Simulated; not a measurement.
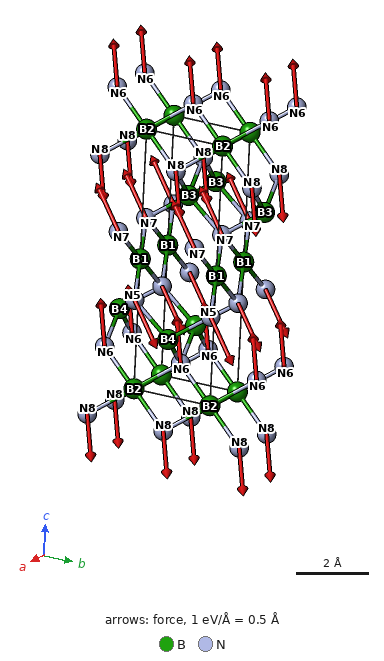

Starting geometry of crystalline BN (a generated structure, set up in C2/c) (coarse preliminary run) with the computed forces as red arrows. Style: ball-and-stick. Shown: the cell of the calculation, slightly off an axis.

The calculation used DFT PBE, scalar-relativistic, plane waves, PAW.

Input file:
```yaml
crystal:
  lattice:
    - [1.65746241, -1.59856409, 0.0]
    - [1.65746241, 1.59856409, 0.0]
    - [-1.48396591, 0.0, 7.10087666]
  atoms:
    - { symbol: B, position: [0.0, 0.0, 0.5] }
    - { symbol: B, position: [0.0, 0.0, 0.0] }
    - { symbol: B, position: [0.56447442, 0.43552558, 0.75] }
    - { symbol: B, position: [0.43552558, 0.56447442, 0.25] }
    - { symbol: "N", position: [0.44604884, 0.10809129, 0.37246911] }
    - { symbol: "N", position: [0.89190871, 0.55395116, 0.12753089] }
    - { symbol: "N", position: [0.55395116, 0.89190871, 0.62753089] }
    - { symbol: "N", position: [0.10809129, 0.44604884, 0.87246911] }
basis:
  ecutwfc: 420
kpoints:
  mp_grid: { grid: [8, 8, 4] }
hamiltonian:
  xc: pbe
scf:
  occupations: { method: gaussian, width: 0.1 }
  lower_state_search: "off"
output:
  forces: true
  stress: true
  eigenvalues: true
relax:
  adjacent_minimum: "off"
  f_tol: 0.04
  max_steps: 70
  cell: { stress_tol: 0.4 }
```

Run as
```bash
dft run input.yaml --threads 1 --pin off --max-ram 2560MiB --backend cpu --events-out ev --progress --plain --runs-dir out
```

### Is this structure relaxed? If not, where do the atoms go?

It isn't relaxed: the largest force vector, on N atoms, is 3.37 eV/Å. The final displacements have little in common with the starting forces (cosine between the two patterns 0.15). The largest moves relative to the cell, 1.13 Å, are those of N5, N6, N7 and N8. N8 goes roughly along [−2 3 0]. Largest moves by element: N 1.13 Å, B 1.01 Å. Cell: a = b 2.303 → 2.721 Å (+18.2 %), c 7.254 → 8.954 Å (+23.4 %), α 98.5° → 102.4°, β 98.5° → 102.4°, γ 87.9° → 90.2°. Volume +67.8 %. Some distances before and after: N5–N7 1.965 → 3.301 Å, B1–B3 2.286 → 3.495 Å, B1–N5 1.529 → 2.714 Å, B1–B1 2.303 → 2.721 Å. Near contacts open: B1–N5 (1.53 → 2.71 Å), B1–N7 (1.53 → 2.71 Å), B2–N6 (1.53 → 2.71 Å), B2–N8 (1.53 → 2.71 Å). Bond angles that change, for instance: B2–N6–B4 97.8° → 124.0°, N5–B4–N6 119.0° → 105.0°, N5–B4–N5 105.5° → 116.6°. The space group stays C2/c (No. 15). After 21 accepted moves (27 points after the start) the energy has fallen by 883 meV per atom. The largest force component goes from 2.5 to 0.018 eV/Å. The pressure goes from 151.74 to 0.03 GPa. The line search rejected the trial steps at points 4, 11, 15 of the run, counted from 0. At 3 points the geometry stayed and the basis and grid were re-selected for the new cell (energy shift of 103 meV per atom at most each time).

The PBE cell relaxation behind this (8 atoms in its input) needed 2.6 min of wall time on one thread of Arm Neoverse V1, with a peak memory of 0.38 GiB. The host was shared, and the program was a development build.
